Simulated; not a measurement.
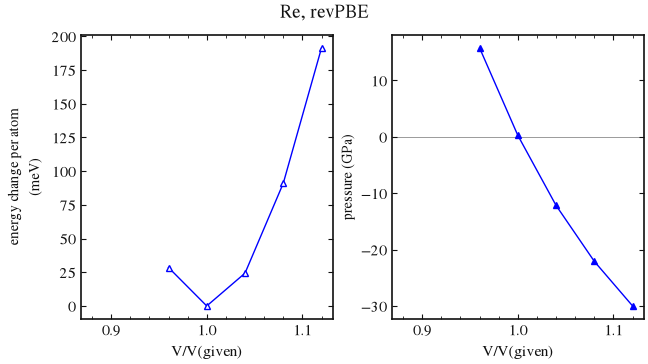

Plotted: energy change per atom and pressure against V/V(given) for Re, space group Im-3m (No. 229).

Cell as given: a = 2.703 Å, b = 2.703 Å, c = 2.703 Å, α = 109.47°, β = 109.47°, γ = 109.47°; 1 atom.

How it was computed, with an electronic-structure code: plane-wave DFT, scalar-relativistic PAW made under PBE with cores redone for the functional, no dispersion; the given relaxed cell is scaled uniformly, energy at zero smearing counts from the unscaled cell, pressure at the given Fermi-Dirac smearing is positive in compression. Level: revPBE, no spin polarisation.

wave cutoff 420 eV; smearing width 0.1 eV; k mesh 16×16×16.

V(given) is 15.21 Å³/atom.

The points at V/V(given) 0.88 and 0.92 are left out of the plot. What values does the calculation give there?

```json
{"V/V(given)": "0.88", "energy change per atom (meV)": "300", "pressure (GPa)": "59.26"}
{"V/V(given)": "0.92", "energy change per atom (meV)": "123", "pressure (GPa)": "35.12"}
```

Timing: 7 timed runs behind this (revPBE equation of state) took 0.72 to 0.98 s of wall time each (median 0.77 s), on 2 threads of Arm Neoverse V2. The hosts were shared with other jobs. The program was a development build.
